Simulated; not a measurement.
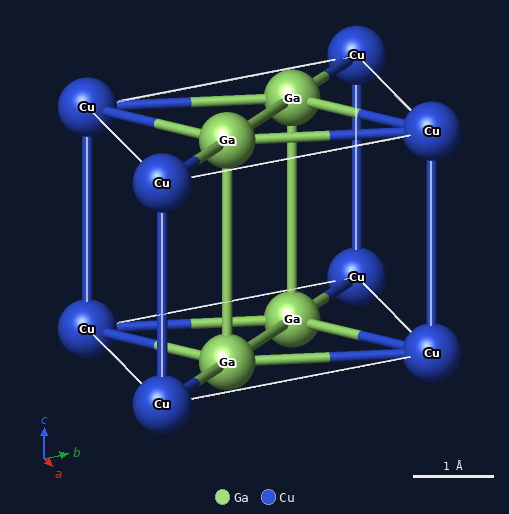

Drawn in the ball-and-stick manner and seen slightly off an axis. Thin lines show the conventional unit cell, with boundary atoms drawn in all their periodic places. Cell: a = 4.55 Å, b = 4.55 Å, c = 2.85 Å, α = 90.00°, β = 90.00°, γ = 120.00°.

The cell started as a random cell made by a generator, so it need not be a real form of the compound. Earlier steps of the study may have refined or changed the cell and positions. The program was used for an electronic-structure calculation on it.

Caption:

Formula: Ga₂Cu. It belongs to space group P6/mmm (No. 191) and has a primitive hexagonal lattice. Cell content 2 Ga, 1 Cu; Z = 1. The neighbours of Ga are five Ga and three Cu (about 2.6 to 2.8 Å to Ga, 2.6 Å to Cu). The neighbours of Cu are six Ga and two Cu (about 2.6 Å to Ga, 2.8 Å to Cu). The bonds build a three-dimensional framework.

Theory: DFT PBE, scalar-relativistic, plane waves, PAW. Numerical settings: an energy cutoff of 420 eV, 12×12×16 k-points, Gaussian smearing of 0.1 eV, no spin polarisation.

What does the calculation say: metal or gapped?

A metal: bands cross the Fermi level.

Predict the Bader charges.

Ga +0.06 e; Cu -0.11 e.

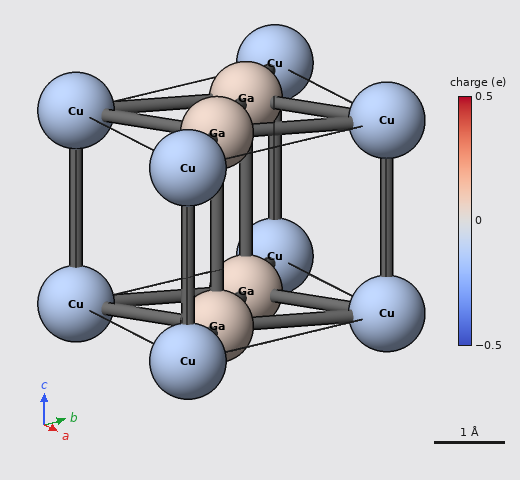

The atoms coloured by those charges. The run's cell of 3 atoms is drawn.

Does this geometry sit at a stationary point of the energy?

Yes. All forces vanish to within 0.01 eV/Å. The pressure is 0.0 GPa, close to zero.

The PBE single point behind this (3 atoms in its input) took 57 s of wall time on one thread of Arm Neoverse V1, with a peak memory of 0.54 GiB. Launch command: `dft run input.yaml --threads 1 --pin off --max-ram 2560MiB --backend cpu --events-out ev --progress --plain --runs-dir out`. The host was shared, and the program was a development build.
